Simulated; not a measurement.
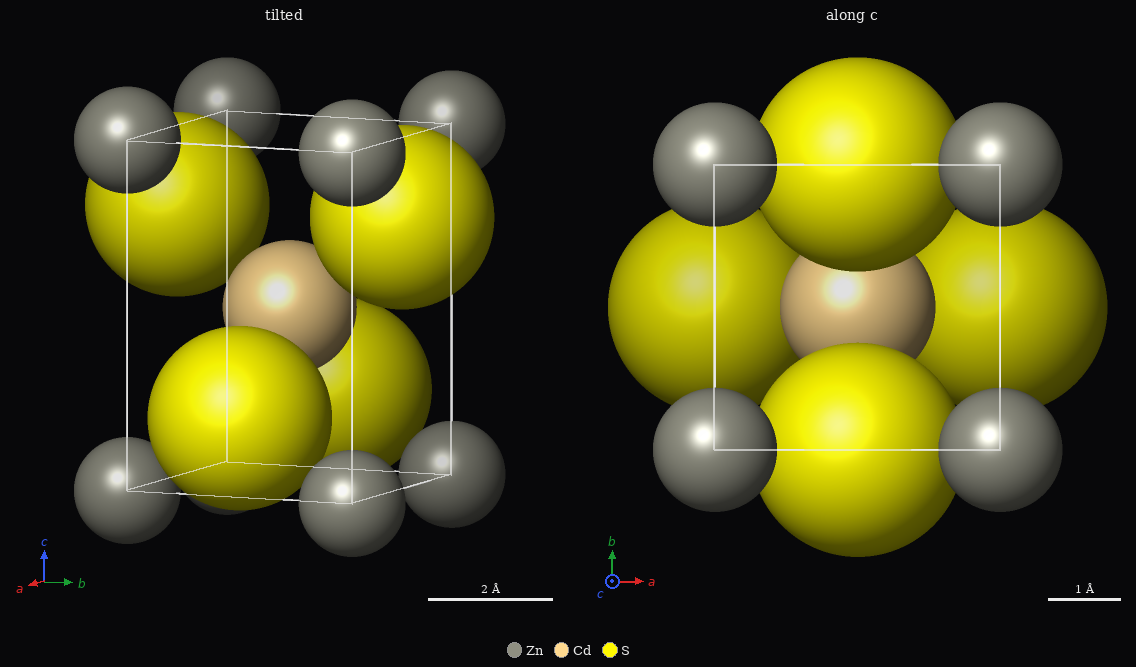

Space-filling drawing of the structure, looking slightly off an axis and along the c axis. One conventional unit cell is outlined, and atoms on its boundary appear in each equivalent place. Cell: a = 4.00 Å, b = 4.00 Å, c = 5.74 Å, α = 90.00°, β = 90.00°, γ = 90.00°.

The starting point was a structure type filled with these elements by a generator (whether the compound takes this form wasn't checked). Earlier steps of the study may have refined or changed the cell and positions. An electronic-structure calculation with the program was run on it.

In words:

Answer. The material is ZnCdS$_{2}$. Its lattice is primitive tetragonal, its space group P-4m2 (No. 115). With Z = 1, the cell contains 1 Zn, 1 Cd, 2 S. Zn bonds to four S in a tetrahedral arrangement at about 2.4 Å. Each Cd atom is coordinated by four S in a distorted tetrahedral arrangement at about 2.5 Å. The S atoms are each bonded to two Zn and two Cd in a distorted tetrahedral arrangement (about 2.4 Å to Zn, 2.5 Å to Cd).

Theory: DFT LDA, scalar-relativistic, plane waves, PAW. Numerical settings: a 420 eV plane-wave basis, k-points on an 8×8×6 grid, Gaussian smearing of 0.02 eV, no spin polarisation.

What is the band gap, if any?

Answer. A semiconductor at this level, with a gap of 1.10 eV, direct.

Give the Bader charge of each element.

Answer. Zn +0.82 e; Cd +0.77 e; S -0.80 e.

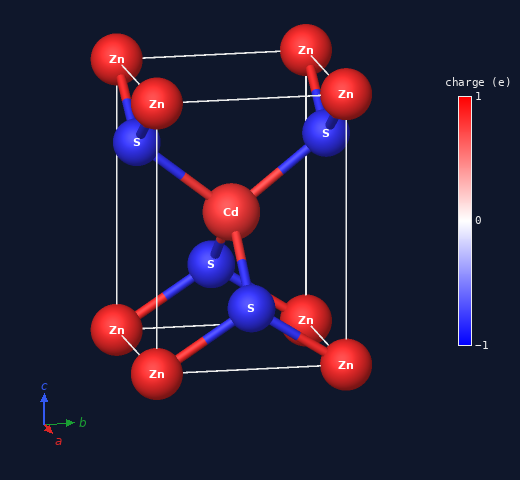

The atoms coloured by those charges. The run's cell of 4 atoms is drawn.

Is the structure relaxed at this level of theory?

Answer. No. The largest force is 0.03 eV/Å, on S. The pressure is -5.4 GPa, so the cell would contract.

The LDA single point behind this (4 atoms in its input) took 63 s (wall time) on one thread of Intel Xeon Platinum 8488C (Sapphire Rapids), with a peak memory of 0.58 GiB. Command: `dft run input.yaml --threads 1 --pin off --max-ram 2560MiB --backend cpu --events-out ev --progress --plain --runs-dir out`. The host was shared with other jobs. The program was a development build.
